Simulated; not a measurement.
**Sc2Al: density, localisation and related maps**

Input file:

```
crystal:
  lattice:
    - [3.0536960456, 0.0, 0.0]
    - [0.0, 3.0536960456, 0.0]
    - [0.0, 0.0, 7.1481620306]
  atoms:
    - { symbol: Sc, position: [0.5, 0.5, 0.7780721264] }
    - { symbol: Sc, position: [0.5, 0.5, 0.2219278736] }
    - { symbol: Al, position: [0.0, 0.0, 0.5] }
basis:
  ecutwfc: 420
kpoints:
  mp_grid: { grid: [16, 16, 8] }
hamiltonian:
  xc: pbe
scf:
  occupations: { method: gaussian, width: 0.1 }
output:
  forces: true
  stress: true
  eigenvalues: true
  write_density: true
  write_potential: true
  elf: true
  volumetric_format: npy
relax:
  adjacent_minimum: "off"
  f_tol: 0.01
  max_steps: 80
  cell: { stress_tol: 0.05 }
```

Command:

```sh
dft run input.yaml --threads 1 --pin off --max-ram 2560MiB --backend cpu --events-out ev --progress --plain --runs-dir out
```

Below, planes, directions and counts refer to the conventional cell (a = 3.06 Å, b = 3.06 Å, c = 7.16 Å, α = 90.00°, β = 90.00°, γ = 90.00°).

The fields are those of the run's last geometry, not of the input's.

Space group P4/mmm; a structure generated by program, which may or may not match a known phase; computed without spin polarisation.

All numbers below come from DFT PBE, scalar-relativistic, plane waves, PAW.

The density is the valence pseudo-density of a PAW calculation; it isn't the true density close to the nuclei.

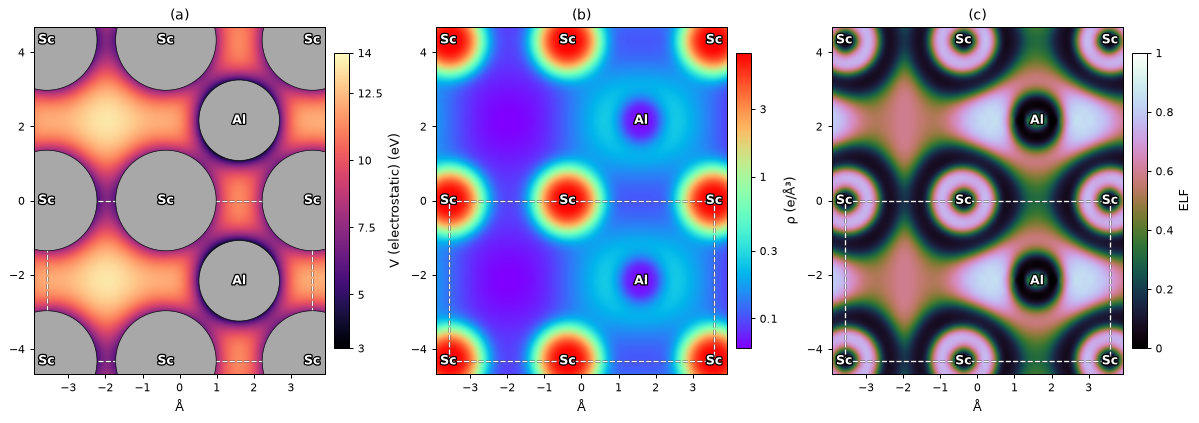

Figure 1. (a) electrostatic potential (local pseudopotential plus Hartree) felt by an electron; (b) valence electron density; (c) ELF on the (110) plane of the conventional cell. Grey discs cover the atomic cores in the potential map.

Q: What does the map show?

A:
- The section cuts through Sc and Al sites.
- Sc–Al (2.93 Å): ρ is about 0.18 e/Å³ halfway; the ELF peaks at about 0.65 in the valence shell of Al, 1.1 Å from its nucleus, and is about 0.35 at the midpoint.
- Sc–Sc (3.21 Å): the density is about 0.09 e/Å³ at the midpoint; the ELF is about 0.20 at the midpoint; no shared electron pair shows on this line.
- Between the atoms the lowest density in this plane is 0.06 e/Å³.
- The features right at Sc lie inside the PAW spheres, where the map follows smoothed inner orbitals and isn't to be read closely.
- Outside the cores the potential energy rises away from the atoms and is highest about 2.7 Å from the nearest atoms; its zero is arbitrary.

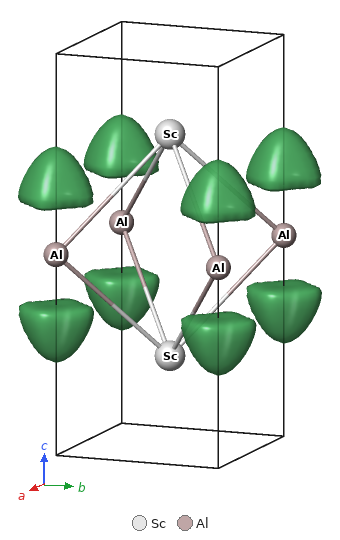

Figure 2. Isosurface of the electron localisation function at 0.75 (green), seen slightly off an axis. Only the valence region is drawn (cores and ρ < 0.01 e/Å³ removed). Sticks mark near contacts.

Q: Where are the electrons localised?

A: The ELF exceeds this value in two pockets between the atoms, centred on no nucleus (multi-centre or interstitial), counted in one cell of 3 atoms. Any copies at cell faces, edges or corners count once. Along the contacts the grid gives the following. Sc–Sc (3.06 Å): the ELF is about 0.15 at the midpoint (no localised pair shows between them).

Q: Does the calculation make it a metal, or give it a gap?

A: It has no gap at the Fermi level at this level of theory.

Timing: the PBE cell relaxation behind this (3 atoms in its input) took 41 s of wall time on one thread of Intel Xeon Platinum 8488C (Sapphire Rapids), with a peak memory of 0.59 GiB. The host was shared, and the program was a development build.
